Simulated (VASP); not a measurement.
Run report: ZnSe, geometry relaxation

ZnSe (2 atoms in the cell), computed with DFT, PBEsol, plane waves, PAW (VASP 6.6.1).

The structure was built on a prototype by a generator. The geometry comes from this level: PBE.

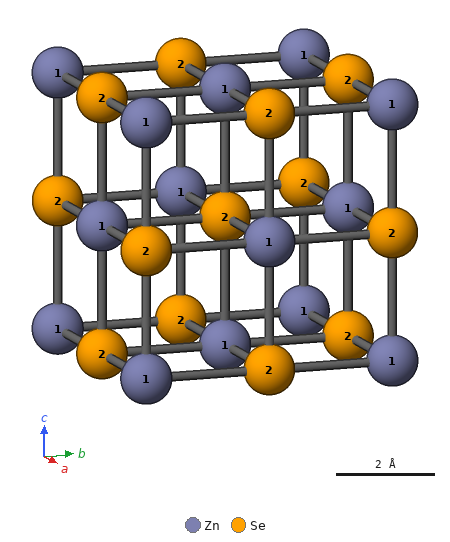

Figure 1. The starting structure (ball-and-stick view of the cell 4 times as large as that of the calculation, set on its symmetry axes, seen slightly off an axis; atoms are numbered from 1 in the order of the input).

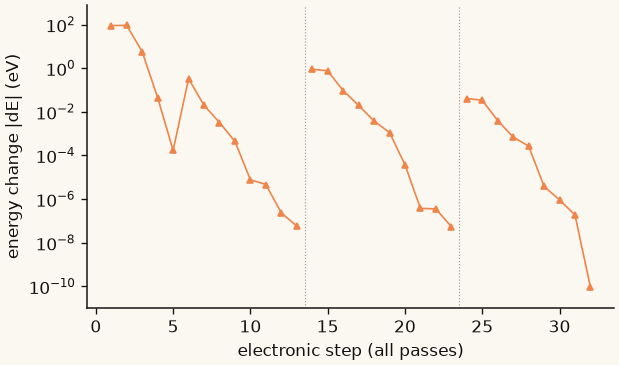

Figure 2. Convergence of the self-consistent field: energy change |dE| against the electronic step. Each stretch between dotted lines is the SCF of one geometry step of a relaxation. The 3 ionic steps take 9 to 13 electronic steps each. The density is held fixed in the first few steps, and dE rises again when its update begins.

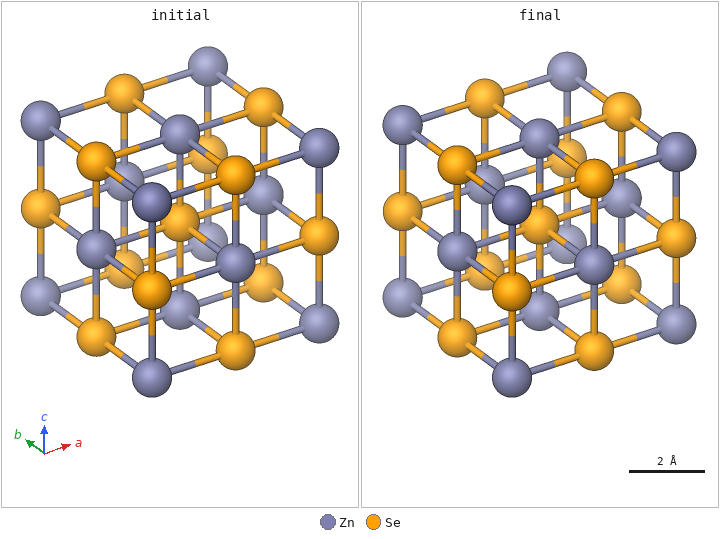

Figure 3. Before (left) and after (right) the relaxation, at one scale (ball-and-stick view of the cell 4 times as large as that of the calculation, set on its symmetry axes, seen at an oblique angle). No atom moves by more than 0.005 Å relative to the cell. Cell: a = b = c 5.367 → 5.275 Å (−1.7 %). Volume −5.0 %. Distances before and after: Zn1–Se2 2.684 → 2.638 Å. The space group stays Fm-3m (No. 225). (Atoms are counted from 1 in the order of the input.)

The input that produced these results follows, with the program's output.

**INCAR**
```
ENCUT = 600.000000
SIGMA = 0.020000
EDIFF = 1.00e-07
EDIFFG = -5.00e-03
GGA = PS
PREC = Accurate
IBRION = 2
ISIF = 3
ISMEAR = -1
NBANDS = 16
NELM = 120
NSW = 40
LASPH = .TRUE.
LCHARG = .FALSE.
LWAVE = .FALSE.
LREAL = .FALSE.
```

**KPOINTS**
```
KPOINTS created by Atomic Simulation Environment
0
Gamma
8 8 8
0 0 0
```

**POSCAR**
```
Zn Se
 1.0000000000000000
    -0.0000000000000000    2.6836656595817643    2.6836656595817643
     2.6836656595817643    0.0000000000000000    2.6836656595817643
     2.6836656595817643    2.6836656595817643    0.0000000000000000
 Zn  Se
   1   1
Cartesian
  0.0000000000000000  0.0000000000000000  0.0000000000000000
  2.6836656595817643  2.6836656595817643  2.6836656595817643
```

**OSZICAR**
```
N       E                     dE             d eps       ncg     rms          rms(c)
DAV:   1     0.900376472424E+02    0.90038E+02   -0.98378E+03   928   0.150E+03
DAV:   2    -0.895921062476E+00   -0.90934E+02   -0.85079E+02  1040   0.275E+02
DAV:   3    -0.653724911040E+01   -0.56413E+01   -0.55829E+01  1136   0.639E+01
DAV:   4    -0.658156414433E+01   -0.44315E-01   -0.44310E-01  1152   0.563E+00
DAV:   5    -0.658173603543E+01   -0.17189E-03   -0.17189E-03  1136   0.355E-01    0.427E+00
DAV:   6    -0.625306183412E+01    0.32867E+00   -0.67277E-01  1192   0.259E+01    0.343E+00
DAV:   7    -0.623316235857E+01    0.19899E-01   -0.12441E-01  1096   0.360E+00    0.151E+00
DAV:   8    -0.622993723412E+01    0.32251E-02   -0.32803E-03  1176   0.684E-01    0.420E-01
DAV:   9    -0.622949405095E+01    0.44318E-03   -0.12823E-03  1128   0.265E-01    0.535E-02
DAV:  10    -0.622948636097E+01    0.76900E-05   -0.80474E-05  1088   0.756E-02    0.338E-02
DAV:  11    -0.622949101319E+01   -0.46522E-05   -0.76147E-06  1224   0.387E-02    0.109E-02
DAV:  12    -0.622949078028E+01    0.23291E-06   -0.17164E-06  1280   0.207E-02    0.169E-03
DAV:  13    -0.622949072224E+01    0.58045E-07   -0.79052E-08   680   0.273E-03
   1 F= -.62294907E+01 E0= -.62283209E+01  d E =-.622949E+01
       N       E                     dE             d eps       ncg     rms          rms(c)
DAV:   1    -0.712413316592E+01   -0.89464E+00   -0.89827E+00  1128   0.540E+01    0.686E+00
DAV:   2    -0.637063430740E+01    0.75350E+00   -0.27343E+00  1072   0.496E+01    0.232E+00
DAV:   3    -0.627585047204E+01    0.94784E-01   -0.14786E-01  1136   0.741E+00    0.112E+00
DAV:   4    -0.625636509818E+01    0.19485E-01   -0.21857E-02  1136   0.215E+00    0.551E-01
DAV:   5    -0.625255728235E+01    0.38078E-02   -0.94013E-03  1368   0.211E+00    0.189E-01
DAV:   6    -0.625143488045E+01    0.11224E-02   -0.33345E-03  1344   0.863E-01    0.528E-02
DAV:   7    -0.625147267085E+01   -0.37790E-04   -0.33811E-04   960   0.175E-01    0.194E-02
DAV:   8    -0.625147229433E+01    0.37652E-06   -0.94994E-06  1208   0.430E-02    0.537E-03
DAV:   9    -0.625147193889E+01    0.35545E-06   -0.49520E-07  1160   0.128E-02    0.283E-03
DAV:  10    -0.625147199392E+01   -0.55034E-07   -0.84950E-08   560   0.522E-03
   2 F= -.62514720E+01 E0= -.62502880E+01  d E =-.219813E-01
       N       E                     dE             d eps       ncg     rms          rms(c)
DAV:   1    -0.629215820617E+01   -0.40686E-01   -0.43123E-01  1128   0.131E+01    0.142E+00
DAV:   2    -0.625838498515E+01    0.33773E-01   -0.88287E-02  1128   0.724E+00    0.512E-01
DAV:   3    -0.625444538707E+01    0.39396E-02   -0.34577E-03   936   0.449E-01    0.247E-01
DAV:   4    -0.625374205644E+01    0.70333E-03   -0.19101E-04  1360   0.262E-01    0.133E-01
DAV:   5    -0.625347388691E+01    0.26817E-03   -0.13761E-04  1384   0.238E-01    0.124E-02
DAV:   6    -0.625347769444E+01   -0.38075E-05   -0.42226E-05  1000   0.584E-02    0.771E-03
DAV:   7    -0.625347861504E+01   -0.92061E-06   -0.13337E-06  1152   0.318E-02    0.303E-03
DAV:   8    -0.625347842885E+01    0.18620E-06   -0.49149E-07   760   0.160E-02    0.200E-04
DAV:   9    -0.625347842894E+01   -0.92996E-10   -0.20503E-08   488   0.143E-03
   3 F= -.62534784E+01 E0= -.62522927E+01  d E =-.239877E-01
```

**Parts of OUTCAR**
```
k-points           NKPTS =     29   k-points in BZ     NKDIM =     29   number of bands    NBANDS=     16

   NELECT =      18.0000    total number of electrons

   dimension x,y,z NGX =    30 NGY =   30 NGZ =   30
   dimension x,y,z NGXF=    60 NGYF=   60 NGZF=   60

  energy-cutoff  :      600.00
  volume of cell :       36.70
      direct lattice vectors                 reciprocal lattice vectors
    -0.000000000  2.637711943  2.637711943    -0.189558227  0.189558227  0.189558227
     2.637711943 -0.000000000  2.637711943     0.189558227 -0.189558227  0.189558227
     2.637711943  2.637711943  0.000000000     0.189558227  0.189558227 -0.189558227

 k-points in reciprocal lattice and weights: KPOINTS created by Atomic Simulation Env
   0.00000000  0.00000000  0.00000000       0.002
   0.12500000  0.00000000  0.00000000       0.016
   0.25000000  0.00000000  0.00000000       0.016
   0.37500000  0.00000000  0.00000000       0.016
   0.50000000  0.00000000  0.00000000       0.008
   0.12500000  0.12500000  0.00000000       0.012
   0.25000000  0.12500000  0.00000000       0.047
   0.37500000  0.12500000  0.00000000       0.047
   0.50000000  0.12500000  0.00000000       0.047
  -0.37500000  0.12500000  0.00000000       0.047
  -0.25000000  0.12500000  0.00000000       0.047
  -0.12500000  0.12500000  0.00000000       0.023
   0.25000000  0.25000000  0.00000000       0.012
   0.37500000  0.25000000  0.00000000       0.047
   0.50000000  0.25000000  0.00000000       0.047
  -0.37500000  0.25000000  0.00000000       0.047
  -0.25000000  0.25000000  0.00000000       0.023
   0.37500000  0.37500000  0.00000000       0.012
   0.50000000  0.37500000  0.00000000       0.047
  -0.37500000  0.37500000  0.00000000       0.023
   0.50000000  0.50000000  0.00000000       0.006
   0.37500000  0.25000000  0.12500000       0.047
   0.50000000  0.25000000  0.12500000       0.094
  -0.37500000  0.25000000  0.12500000       0.047
   0.50000000  0.37500000  0.12500000       0.047
  -0.37500000  0.37500000  0.12500000       0.094
  -0.25000000  0.37500000  0.12500000       0.047
  -0.37500000  0.50000000  0.12500000       0.023
  -0.25000000  0.50000000  0.25000000       0.012

 E-fermi :   3.4928

 k-point     1 :       0.0000    0.0000    0.0000
  band No.  band energies     occupation
      1     -10.7252      2.00000
      2      -3.2034      2.00000
      3      -3.2034      2.00000
      4      -3.1846      2.00000
      5      -3.1846      2.00000
      6      -3.1846      2.00000
      7       2.9650      2.00000
      8       2.9650      2.00000
      9       2.9650      2.00000
     10       4.4083      0.00000
     11      12.0112      0.00000
     12      12.0112      0.00000
     13      12.0112      0.00000
     14      13.4737      0.00000
     15      13.4737      0.00000
     16      13.4737      0.00000

 k-point     2 :       0.1250    0.0000    0.0000
  band No.  band energies     occupation
      1     -10.5557      2.00000
      2      -3.2435      2.00000
      3      -3.2435      2.00000
      4      -3.2043      2.00000
      5      -3.1678      2.00000
      6      -3.1678      2.00000
      7       1.3263      2.00000
      8       3.0061      2.00000
      9       3.0061      2.00000
     10       5.8257      0.00000
     11      10.9716      0.00000
     12      11.5728      0.00000
     13      11.5728      0.00000
     14      12.8351      0.00000
     15      12.8351      0.00000
     16      13.2540      0.00000

 k-point     3 :       0.2500    0.0000    0.0000
  band No.  band energies     occupation
      1     -10.0893      2.00000
      2      -3.3426      2.00000
      3      -3.3426      2.00000
      4      -3.2985      2.00000
      5      -3.1222      2.00000
      6      -3.1222      2.00000
      7      -0.6567      2.00000
      8       3.1262      2.00000
      9       3.1262      2.00000
     10       6.8520      0.00000
     11       9.9682      0.00000
     12       9.9682      0.00000
     13      10.2607      0.00000
     14      13.1976      0.00000
     15      13.9676      0.00000
     16      13.9676      0.00000

 k-point     4 :       0.3750    0.0000    0.0000
  band No.  band energies     occupation
      1      -9.4973      2.00000
      2      -3.6148      2.00000
      3      -3.4390      2.00000
      4      -3.4390      2.00000
      5      -3.0756      2.00000
      6      -3.0756      2.00000
      7      -1.9726      2.00000
      8       3.2843      1.99994
      9       3.2843      1.99994
     10       6.8064      0.00000
     11       8.7952      0.00000
     12       8.7952      0.00000
     13      10.0848      0.00000
     14      14.5480      0.00000
     15      15.9150      0.00000
     16      15.9150      0.00000

 k-point     5 :       0.5000    0.0000    0.0000
  band No.  band energies     occupation
      1      -9.1885      2.00000
      2      -3.9298      2.00000
      3      -3.4782      2.00000
      4      -3.4782      2.00000
      5      -3.0562      2.00000
      6      -3.0562      2.00000
      7      -2.3226      2.00000
      8       3.3649      1.99667
      9       3.3649      1.99667
     10       6.6679      0.00000
     11       8.3659      0.00000
     12       8.3659      0.00000
     13      10.0050      0.00000
     14      16.0156      0.00000
     15      17.8018      0.00000
     16      17.8018      0.00000

 [... the levels of 23 k-points are left out ...]

 k-point    29 :      -0.2500    0.5000    0.2500
  band No.  band energies     occupation
      1      -8.8710      2.00000
      2      -3.3901      2.00000
      3      -3.2497      2.00000
      4      -3.2497      2.00000
      5      -3.0111      2.00000
      6      -2.7719      2.00000
      7      -0.6707      2.00000
      8      -0.6707      2.00000
      9      -0.4973      2.00000
     10       6.6346      0.00000
     11       9.3746      0.00000
     12      11.5698      0.00000
     13      11.5698      0.00000
     14      16.5908      0.00000
     15      16.5908      0.00000
     16      20.2436      0.00000

  Total        0.0018349      0.0018349      0.0018349     -0.0000000     -0.0000000      0.0000000
  in kB        0.0800946      0.0800946      0.0800946     -0.0000000     -0.0000000      0.0000000
  external PRESSURE =       0.0800946 kB  Pullay stress =       0.0000000 kB

 POSITION                                       TOTAL-FORCE (eV/Angst)
 -----------------------------------------------------------------------------------
      0.00000      0.00000      0.00000        -0.000000     -0.000000     -0.000000
      2.63771      2.63771      2.63771         0.000000      0.000000      0.000000
 -----------------------------------------------------------------------------------
    total drift:                               -0.000000      0.000000      0.000000

  FREE ENERGIE OF THE ION-ELECTRON SYSTEM (eV)
  ---------------------------------------------------
  free  energy   TOTEN  =        -6.2534784289 eV

  energy  without entropy=       -6.2511069957  energy(sigma->0) =       -6.25229271
```

**CONTCAR**
```
Zn Se
   1.00000000000000
    -0.0000000000000000    2.6377119433533713    2.6377119433533713
     2.6377119433533713   -0.0000000000000000    2.6377119433533713
     2.6377119433533713    2.6377119433533713    0.0000000000000000
  Zn              Se
     1     1
Direct
     0.0000000000000000    0.0000000000000000    0.0000000000000000
     0.5000000000000000    0.5000000000000000    0.5000000000000000

  0.00000000E+00  0.00000000E+00  0.00000000E+00
  0.00000000E+00  0.00000000E+00  0.00000000E+00
```

**Key numbers**

```csv
quantity,value
outcome,converged
space group (tolerance 0.01 Å),Fm-3m (225)
electrons treated,18
free energy,−6.2535 eV
Fermi energy,3.493 eV
pressure,0.01 GPa
final volume,36.70 Å³
largest force (length of the vector) at the end,under 0.001 eV/Å
final cell,"a = 3.730 Å, b = 3.730 Å, c = 3.730 Å, α = 60.00°, β = 60.00°, γ = 60.00°"
```

**Notes**

The volume changed by more than 5 % on the plane waves of the start, so the result carries a basis error; a second relaxation from the end is advised.
